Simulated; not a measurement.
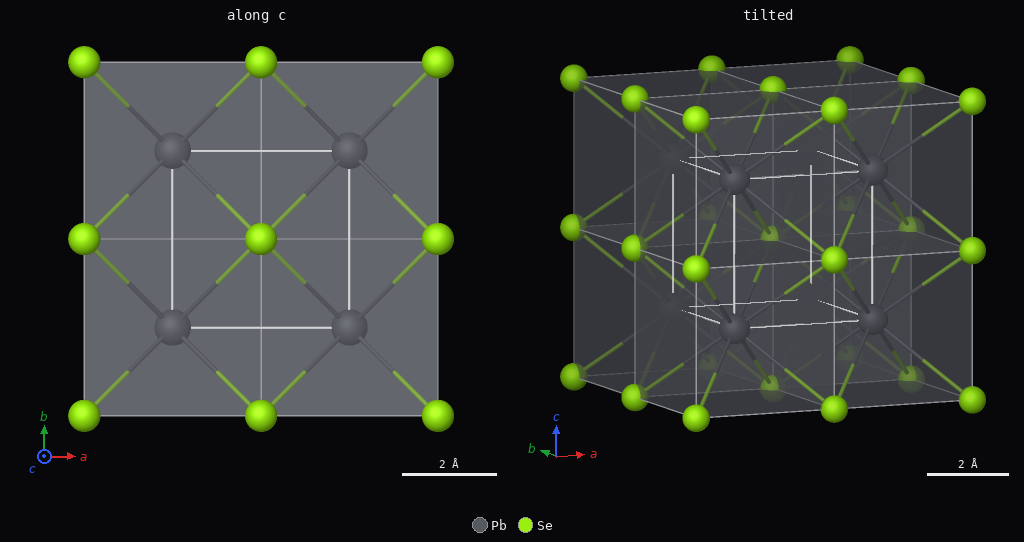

View along the c axis and slightly off an axis, drawn as a polyhedral model. The conventional unit cell is drawn as a box. A few atoms beyond the faces are included.

PbSe, space group Pm-3m (No. 221), a = 3.77 Å, b = 3.77 Å, c = 3.77 Å, α = 90.00°, β = 90.00°, γ = 90.00°.

Results below were computed with DFT, PBE, plane waves, PAW; the settings were a basis cut at 420 eV, 6×6×6 k-mesh, Fermi-Dirac smearing of 0.02 eV, no spin polarisation.

Classify it as metallic or gapped, with the value.

Answer. A metal: bands cross the Fermi level.

What pressure does the calculation give for this cell?

Answer. The computed pressure is 0.5 GPa (compressed: it would expand).

It derives from a structure type filled with these elements by a generator (whether the compound takes this form wasn't checked). Earlier steps of the study may have refined or changed the cell and positions. It was the input of a calculation with the program.

Run time: the PBE single point behind this (2 atoms in its input) took 0.7 s on 4 threads (processor not recorded). Launch command: `dft run input.yaml --threads 4 --pin off --max-ram 3686MiB --backend cpu --events-out ev --progress --plain --runs-dir out`. The program was a development build.
